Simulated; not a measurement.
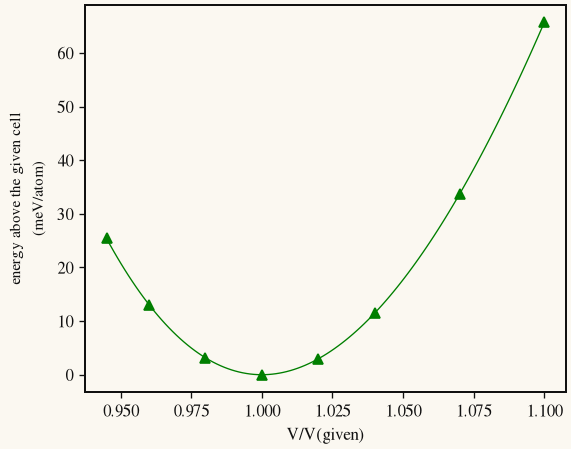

Plotted: energy above the given cell against V/V(given).

Computed with an electronic-structure code: plane-wave density functional theory, PAW datasets, Gaussian smearing 0.05 eV: equation of state, the given cell scaled in volume with shape and atoms relaxed at each volume (as far as symmetry leaves them free); third-order Birch-Murnaghan fit. Level: PBE, no spin polarisation.

For which of these solids was it computed?
A. ZrOs, Pm-3m (No. 221), 17.7 Å³/atom
B. HfC, Pm-3m (No. 221), 12.2 Å³/atom
C. SrCd, Pm-3m (No. 221), 33.5 Å³/atom

B, HfC: energy above the given cell from 0.00 meV/atom to 65.72 meV/atom, V0 12.21 Å³/atom, B0 201 GPa. The others give: ZrOs, energy above the given cell from 0.00 meV/atom to 98.41 meV/atom, V0 17.66 Å³/atom, B0 211 GPa; SrCd, energy above the given cell from 0.00 meV/atom to 22.29 meV/atom, V0 33.52 Å³/atom, B0 25.4 GPa.

For HfC, limits of the calculation: a displaced or strained cell of this compound lies below its relaxed cell.

Cost: 24 of the runs behind this (PBE single point; inputs of 2 atoms) took 0.91 to 11 s of wall time each (median 1.3 s), on 2 threads of Arm Neoverse V1 or Intel Xeon Platinum 8375C (Ice Lake). The hosts were shared, so the times are rough. The program was a development build.
